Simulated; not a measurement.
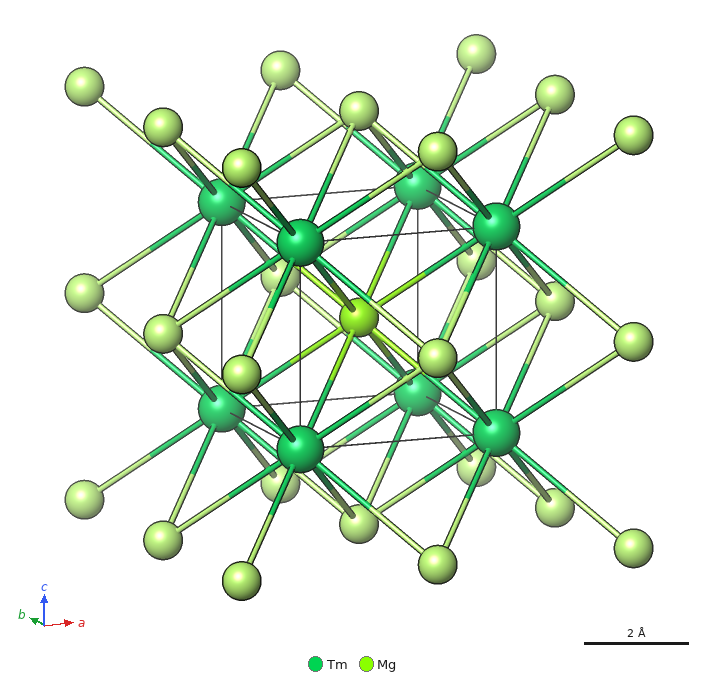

Crystal structure, ball-and-stick style, seen slightly off an axis. Atoms at the boundary of the conventional unit cell (the box) are drawn once for each face, edge or corner they touch. Bonded atoms from the next cells complete the picture, in fainter colours.

Connected in the drawing: Mg–Tm up to 3.95 Å (cut-off distances).

What is the chemical formula?

TmMg. The cell holds 1 Tm, 1 Mg, counting shared atoms by their share.

Identify the Bravais lattice.

Primitive cubic.

Which space group does it belong to?

Pm-3m (No. 221), with Tm on 1a and Mg on 1b.

Give the prototype.

Caesium chloride (CsCl, B2) type.

What is Mg bonded to?

Eight Tm in a cubic arrangement at about 3.5 Å.

How far does the bonding extend?

The bonds build a three-dimensional framework.

The cell started as a structure type known for this compound. The cell was then strained or its atoms displaced on purpose. It went into a calculation with the program.

The PBE+U single point behind this (2 atoms in its input) took 48 s of wall time on 2 threads of Intel Xeon Platinum 8259CL (Skylake/Cascade Lake), with a peak memory of 1.1 GiB. The host was shared, and the program was a development build.
